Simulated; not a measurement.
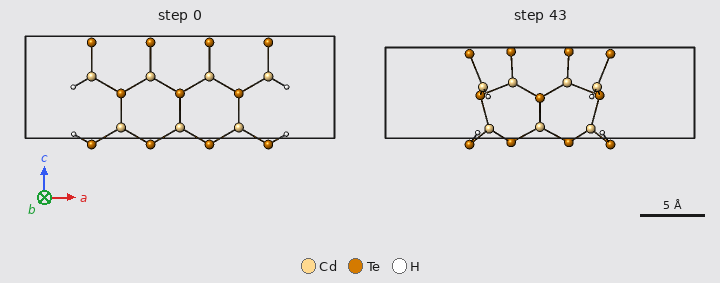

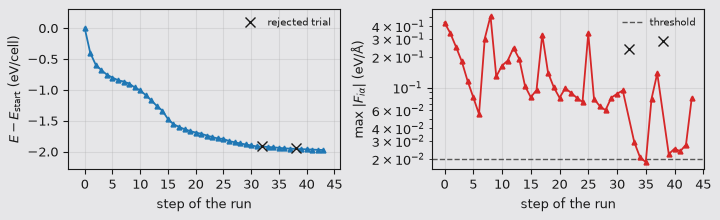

First and last geometry of a relaxation of a wire of composition Cd$_{7}$Te$_{7}$H$_{4}$, with the history of the run. The picture is a ball-and-stick view of the cell of the calculation, with the vacuum cut short (origin shifted), seen along the b axis.

Case: armchair ribbon, 7 formula units a period, edges capped with H.

These are results of DFT PBEsol, scalar-relativistic, plane waves, PAW, not measurements. Settings: plane-wave cutoff 420 eV; k-point mesh 1 × 1 × 4; occupations gaussian; smearing width 0.05 eV; no spin polarisation; cell relaxed at fixed a, b, alpha, beta, gamma; force threshold 0.02 eV/Å; at most 45 steps.

> What do the curves and the structures tell?

The relaxation stopped without meeting its thresholds, so the last structure isn't shown to be converged. The largest moves relative to the centre of the atoms, 5.24 Å, are those of H atoms. Largest moves by element: H 5.24 Å, Cd 2.75 Å, Te 2.54 Å. Along the periodic axis the drawn cell goes c 8.034 → 7.142 Å (−11.1 %). Near-neighbour distances that change, for instance: Cd–Te 2.721 → 2.851 Å, Cd–Te 2.721 → 2.783 Å, Cd–Te 2.721 → 2.753 Å, H–Te 1.660 → 1.681 Å. Among the angles between lasting bonds that change: Cd–Te–Cd 117.0° → 85.8°, Te–Cd–Te 117.0° → 92.6°, Cd–Te–H 117.0° → 93.0°. The energy falls by 1.972 eV per cell of the calculation in 41 accepted moves (43 points after the start). Largest force component: 0.44 eV/Å at the start, 0.08 eV/Å at the end. The line search rejected the trial steps at points 32, 38 of the run, counted from 0. Cost: 11 min on 4 threads of Intel(R) Xeon(R) 6975P-C (Granite Rapids) (shared host), peak memory 3.5 GiB.

```tsv
step	E − E(0), meV/atom	largest force component, eV/Å	note
0	0.00	0.4357	
1	-22.31	0.3437	
2	-33.02	0.2520	
3	-37.70	0.1817	
4	-41.82	0.1175	
5	-44.40	0.0808	
6	-46.75	0.0553	
7	-47.96	0.3044	
8	-49.75	0.5053	
9	-53.26	0.1294	
10	-55.89	0.1649	
12	-64.96	0.2464	
13	-69.93	0.1918	
15	-81.71	0.0809	
17	-88.75	0.3324	
19	-92.52	0.1015	
20	-93.86	0.0799	
22	-96.56	0.0895	
24	-99.19	0.0726	
26	-101.50	0.0778	
27	-102.59	0.0663	
29	-104.54	0.0800	
31	-106.34	0.0943	
33	-106.80	0.0294	
34	-107.15	0.0209	
36	-108.05	0.0779	
38	-107.61	0.2872	rejected
40	-108.96	0.0253	
41	-109.19	0.0239	
43	-109.55	0.0799
```
